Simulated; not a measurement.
Cell and atoms:

```yaml
crystal:
  lattice:
    - [7.44426, 0.00000, 0.00000]
    - [0.00000, 7.44426, 0.00000]
    - [0.00000, 0.00000, 7.44426]
  atoms:
    - { symbol: Pr, position: [0.00000, 0.00000, 0.00000] }
    - { symbol: Mg, position: [0.50000, 0.00000, 0.00000] }
    - { symbol: Mg, position: [0.25000, 0.75000, 0.75000] }
    - { symbol: Mg, position: [0.25000, 0.25000, 0.75000] }
    - { symbol: Pr, position: [0.00000, 0.50000, 0.50000] }
    - { symbol: Mg, position: [0.50000, 0.50000, 0.50000] }
    - { symbol: Mg, position: [0.25000, 0.25000, 0.25000] }
    - { symbol: Mg, position: [0.25000, 0.75000, 0.25000] }
    - { symbol: Pr, position: [0.50000, 0.00000, 0.50000] }
    - { symbol: Mg, position: [0.00000, 0.00000, 0.50000] }
    - { symbol: Mg, position: [0.75000, 0.75000, 0.25000] }
    - { symbol: Mg, position: [0.75000, 0.25000, 0.25000] }
    - { symbol: Pr, position: [0.50000, 0.50000, 0.00000] }
    - { symbol: Mg, position: [0.00000, 0.50000, 0.00000] }
    - { symbol: Mg, position: [0.75000, 0.25000, 0.75000] }
    - { symbol: Mg, position: [0.75000, 0.75000, 0.75000] }
```

### Summarise the structure in words.

Its composition is PrMg3. The structure has Fm-3m (No. 225) symmetry and a face-centred cubic lattice. It belongs to the family called D0₃ (BiF₃ or Fe₃Al type). Counting shared atoms by their share gives 4 Pr, 12 Mg, or 16 atoms. The neighbours of Pr are eight Mg in a cubic arrangement at 3.22 Å. Mg takes two kinds of site: 4b with eight Mg in a cubic arrangement at 3.22 Å; 8c with four Pr and four Mg in a cubic arrangement (3.22 Å to Pr, 3.22 Å to Mg). The bonds build a three-dimensional framework.

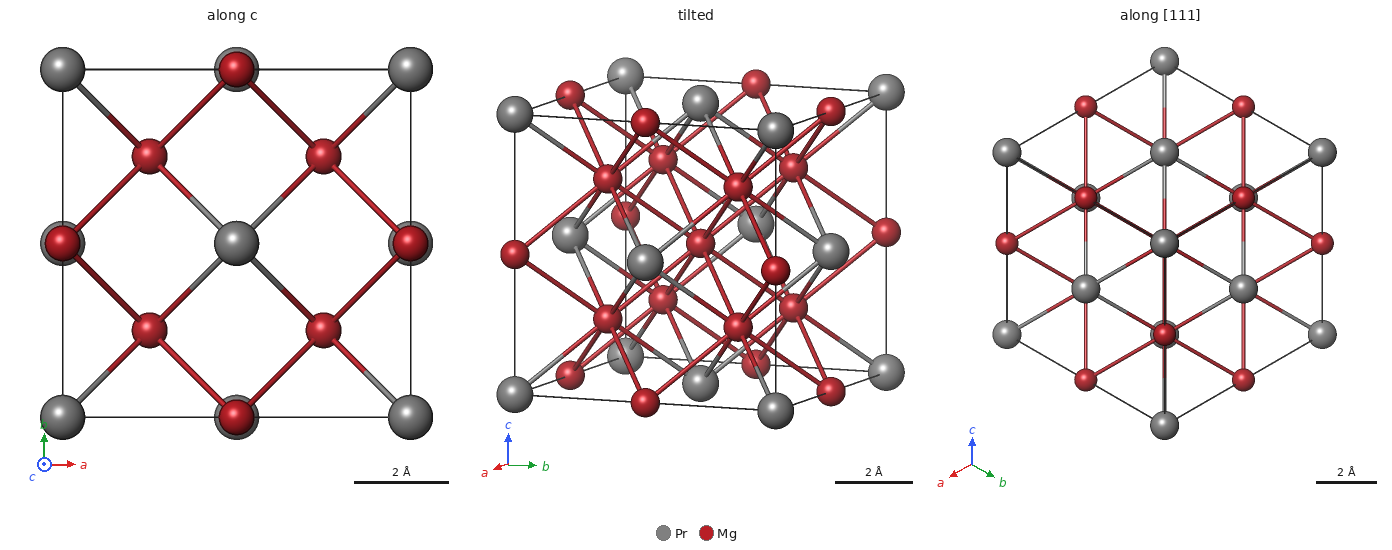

Ball-and-stick representation of a periodic structure, projected along the c axis, slightly off an axis and along [111]. The conventional unit cell is drawn as a box.

It goes back to a structure type known for this compound. Earlier steps of the study may have refined or changed the cell and positions. The program was used for an electronic-structure calculation on it.

The PBE+U single point behind this (4 atoms in its input) took 43 s on 2 threads (processor not recorded). The program was a development build.
